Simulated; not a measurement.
# Band-structure calculation of BN

System: BN (F-43m, 2 atoms in the cell).
Method: DFT, PBE, plane waves, PAW, no spin polarisation.

The structure was built on a prototype by a generator. The geometry comes from this level: r2SCAN (a point of a series of strains). Figures and captions count atoms from 1; the log counts them from 0 in places.

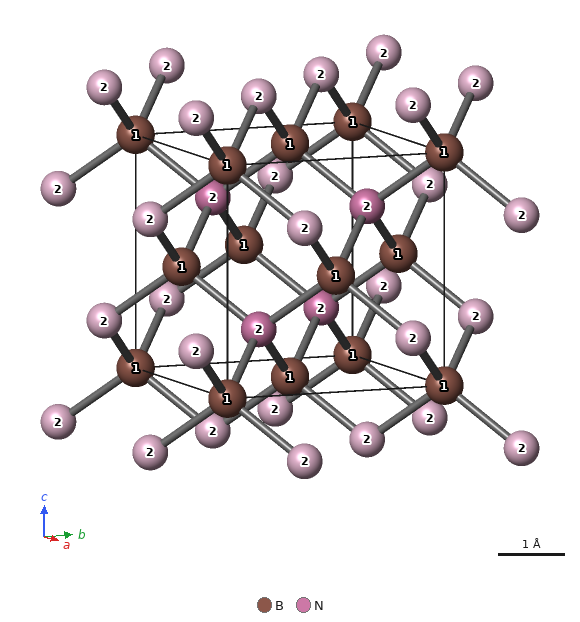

Figure 1. The input geometry (ball-and-stick view of the cell 4 times as large as that of the calculation, set on its symmetry axes, seen slightly off an axis; neighbours outside the cell are drawn fainter; atoms are numbered from 1 in the order of the input).

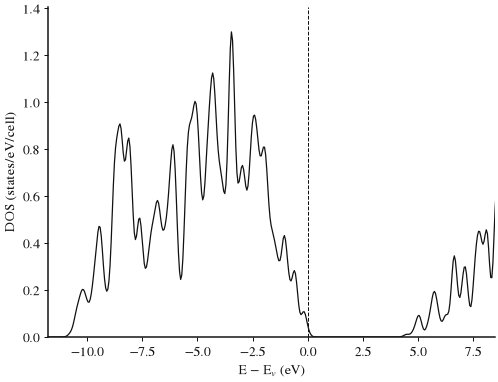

Figure 2. Density of states (the curve is built from the levels of the k mesh with Gaussians 0.3 eV wide, which also blur the band edges), with energies from the valence-band top. There is a gap of 4.48 eV on the k-point mesh. Small ripples come from the finite k-point mesh.

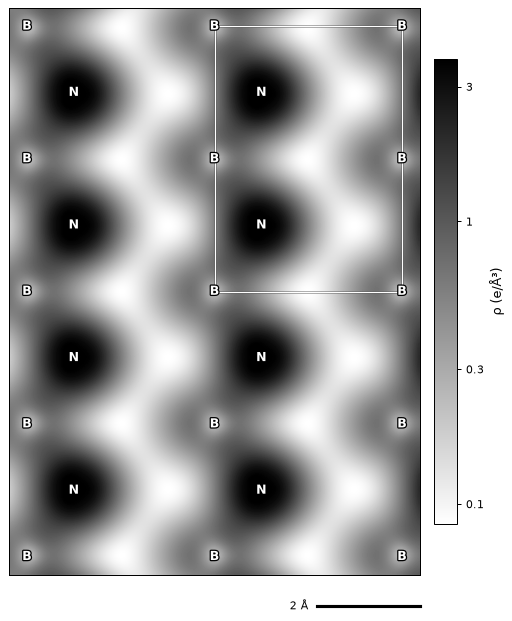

Figure 3. Valence pseudo-density on the (101) plane of the conventional cell. Atoms in the plane: B and N. B–N (1.56 Å): ρ at the midpoint is about 1.4 e/Å³. Away from the nuclei the density in this plane falls to 0.08 e/Å³ at its lowest. In a PAW calculation such maps are meaningful between the atoms, not at the nuclei.

The input and output of the run follow.

## The input
```yaml
crystal:
  lattice:
    - [0.0, 1.8048254497, 1.8048254497]
    - [1.8048254497, 0.0, 1.8048254497]
    - [1.8048254497, 1.8048254497, 0.0]
  atoms:
    - { symbol: B, position: [0.0, 0.0, 0.0] }
    - { symbol: "N", position: [0.25, 0.25, 0.25] }
kpoints:
  mp_grid: { grid: [12, 12, 12] }
  band_path:
    path:
      - [0.0, 0.0, 0.0]
      - [-0.5, -0.5, 0.0]
      - [-0.375, -0.375, 0.25]
      - [-0.375, 0.0, 0.375]
      - [0.0, 0.0, 0.5]
      - [-0.5, -0.25, 0.25]
      - [0.0, 0.5, 0.5]
    npoints: 1
hamiltonian:
  xc: pbe
scf:
  occupations: { method: fermi_dirac, width: 0.02 }
  n_extra_bands: 4
output:
  forces: true
  stress: true
  eigenvalues: true
  write_density: true
  write_potential: true
  elf: true
  volumetric_format: npy
```

Launch command:
```bash
dft run input.yaml --threads 4 --pin off --max-ram 4608MiB --backend cpu --events-out ev --progress --plain --runs-dir out
```

## What the program printed
```
scf.n_extra_bands = 4 over 4 filled bands (N_el = 8.0): the run solves 8 bands
Engine: dft, x86_64-unknown-linux-gnu
Pseudopotentials: kind: paw
Pseudopotential: B, paw, valence charge 3, recommended cutoff 420 eV (normal), B.paw
Pseudopotential: N, paw, valence charge 5, recommended cutoff 420 eV (normal), N.paw
Functional definition: PBE
  parameter kappa = 0.804
  parameter beta = 0.06672455060314922
  exchange = pbe_x(kappa = kappa, mu = beta*pi^2/3)
  correlation = pbe_c(beta = beta)
Crystal: 2 atoms, lattice volume = 11.758 Å³
Basis set: ecut = 420 eV, 259 PW (Γ), exchange–correlation on 36×36×36 points (8 copies of the dense FFT grid, shifted against one another)
Bands: 8, of which v1, the nominal top of the filled ones, is band 4 counted from 1 (3 counted from 0)
Symmetry: 24 space group operations
Space group: F-43m (ITA 216), of the structure as read, at distance tolerance 2.3e-5 Å
k-points: 72 of 1728 (time reversal used)
Non-local potential: B, projectors of the file, l = 0: 2, l = 1: 2, l = 2: 1
Non-local potential: N, projectors of the file, l = 0: 2, l = 1: 2, l = 2: 1
PAW form: soft (Blöchl's): semilocal exchange-correlation on the pseudo side does not see the compensation charge
PAW one-centre angular grid: B, 110 points (default); XC on 64 Gauss nodes
PAW one-centre angular grid: N, 110 points (default); XC on 64 Gauss nodes
Initial density: superposition of atomic densities (neutral atoms: chi_scale 0, normalization atom), corrected by the library's trained network
Initial wavefunctions: pseudopotential atomic-orbital guess
Functional: x = pbe(κ = 0.804, μ = 0.2195149727645171), c = pbe(β = 0.06672455060314922)
SCF iter   1: F=—  HF=-542.273515 eV  |F-HF|=—  |Δ(HF+E_count)|=         —  Δρ=1.52e-3  dr2=1.28e-4  ethr=1.77e-3  ⟨swp⟩=4.9  Hψ=3744  notcnv=0
preconditioner: auto → none  [insulator: Δε(μ)=4.478 eV  Ē_g=20.075 eV  σ=0.020 eV  W_gap=1.00  n_scr=0 (ndim 8)  ℏωp=30.6 eV  f_vac=0.000  D(μ)=0.00/eV (n_scr^D=0)  ε∞_Penn≈3.3]
SCF iter   2: F=—  HF=-542.273664 eV  |F-HF|=—  |Δ(HF+E_count)|=   1.49e-4  Δρ=8.14e-4  dr2=2.16e-5  ethr=1.60e-6  ⟨swp⟩=2.0  Hψ=1438  notcnv=0
SCF iter   3: F=—  HF=-542.273718 eV  |F-HF|=—  |Δ(HF+E_count)|=   5.33e-5  Δρ=3.38e-4  dr2=5.25e-6  ethr=2.71e-7  ⟨swp⟩=2.4  Hψ=858  notcnv=0
iter 4 did not close the SCF: its close was put off for the readings that it lacked (scf_convergence_deferred on its scf_iter line)
SCF iter   4: F=-542.273731 eV  HF=-542.273731 eV  |F-HF|=1.79e-8  |Δ(HF+E_count)|=   1.29e-5  Δρ=2.43e-5  dr2=1.98e-8  ethr=6.56e-8  ⟨swp⟩=2.3  Hψ=834  notcnv=0
iter 5 did not close the SCF: its close was put off for the readings that it lacked (scf_convergence_deferred on its scf_iter line)
SCF iter   5: F=-542.273731 eV  HF=-542.273731 eV  |F-HF|=5.24e-9  |Δ(HF+E_count)|=   1.65e-8  Δρ=9.91e-6  dr2=2.87e-9  ethr=2.47e-10  ⟨swp⟩=1.7  Hψ=648  notcnv=0
SCF iter   6: F=-542.273731 eV  HF=-542.273731 eV  |F-HF|=1.23e-11  |Δ(HF+E_count)|=   5.83e-9  Δρ=1.07e-6  dr2=4.53e-11  ethr=3.59e-11  ⟨swp⟩=4.4  Hψ=2584  notcnv=0
SCF 1 converged in 6 iterations: F = -542.273731 eV  dr2 = 4.53e-11
  greatest PAW one-centre occupation: 0.787 electrons in one spin orbital (limit 2), on the N atom at site 1 (counted from 0), in its partial waves of l = 0
NSCF: frozen V_eff on 7 k-points
SCF converged after 6 iterations
Free energy (F): -542.273731 eV
Harris-Foulkes:  -542.273731 eV  (|F-HF|=1.23e-11)
Internal energy: -542.273731 eV  (E = F + TS)
E sigma→0 (E₀):  -542.273731 eV
Fermi energy:    13.489462 eV
--- Per-component energies (eV) ---
  E_band       = 26.836961
  E_kinetic    = 185.881486
  E_local      = -174.863958  (includes V_loc(G=0)·N_el)
  E_nonlocal   = 56.622452
  E_hartree    = 48.993332
  E_xc         = -93.512599
  E_vxc        = -116.317043  (∫ρ·V_xc dr)
  E_paw        = -206.478812  (= ΣΔE_a)
  E_vpaw       = -22.472730  (= ΣTr[D̂ρ^β])
  E_aug_tail   = 0.000104  (compensation charges beyond the density's cutoff)
  E_ewald      = -358.915736
  E_smearing   = -0.000000  (= −TS)
  E_closure    = -0.000000  (closes the sum)
  Σ components = -542.273731   (vs F -542.273731, Δ=0.00e0)
--- Forces (eV/Å), atoms counted from 1 ---
  atom   1  B      0.00000000    -0.00000000     0.00000000
  atom   2  N     -0.00000000    -0.00000000     0.00000000
  max |Σ_I F_I| component: 7.12e-16 eV/Å
--- Stress (GPa, compression-positive) ---
        4.739777      -0.000000      -0.000000
       -0.000000       4.739777       0.000000
       -0.000000       0.000000       4.739777
  P = ⅓ Tr σ = 4.7398 GPa (47.398 kbar)
--- Band table (eV; the first three rows and the last of 72) ---
  k-point 0: bands = ["-9.0310", "11.2512", "11.2512", "11.2512", "20.1034", "20.1034", "20.1034", "21.6451"]
  k-point 1: bands = ["-8.8612", "10.3381", "11.0703", "11.0703", "20.3149", "20.3785", "20.3785", "22.2092"]
  k-point 2: bands = ["-8.3584", "8.2319", "10.6291", "10.6291", "20.6337", "21.0172", "21.0172", "23.5388"]
  k-point 71: bands = ["-3.1049", "3.6457", "4.2546", "4.7179", "20.8760", "24.6003", "25.7899", "25.9786"]
```

## File rho_z.tsv
```
# z_ang	rho[e/angstrom^3]
# format = dft-planar-average/11
# lattice	0.000000000	1.804825450	1.804825450
# lattice	1.804825450	0.000000000	1.804825450
# lattice	1.804825450	1.804825450	0.000000000
# sites	2
# site	5	0.000000000	0.000000000	0.000000000
# site	7	0.902412725	0.902412725	0.902412725
0.000000	7.298537e-1
0.141800	9.008991e-1
0.283601	1.051813e0
0.425401	1.137814e0
0.567202	1.139472e0
0.709002	1.071698e0
0.850803	9.608739e-1
0.992603	8.225740e-1
1.134404	6.714029e-1
1.276204	5.330282e-1
1.418005	4.284978e-1
1.559805	3.616365e-1
1.701606	3.283884e-1
1.843406	3.243906e-1
1.985207	3.456483e-1
2.127007	3.918312e-1
2.268808	4.675098e-1
2.410608	5.795884e-1
```

## Summary

```tsv
quantity	value
outcome	converged
space group (tolerance 0.01 Å)	F-43m (216)
electrons treated	8
free energy	−542.2737 eV
Fermi energy	13.489 eV
gap on the k-point mesh	4.48 eV
pressure	4.74 GPa
largest force (length of the vector)	under 0.001 eV/Å
hardware	4 threads of Intel Xeon @ 2.50GHz (Skylake/Cascade Lake), 189 GiB of memory available, shared host
wall time	2.2 s (CPU time 3 s)
peak memory	0.29 GiB
```
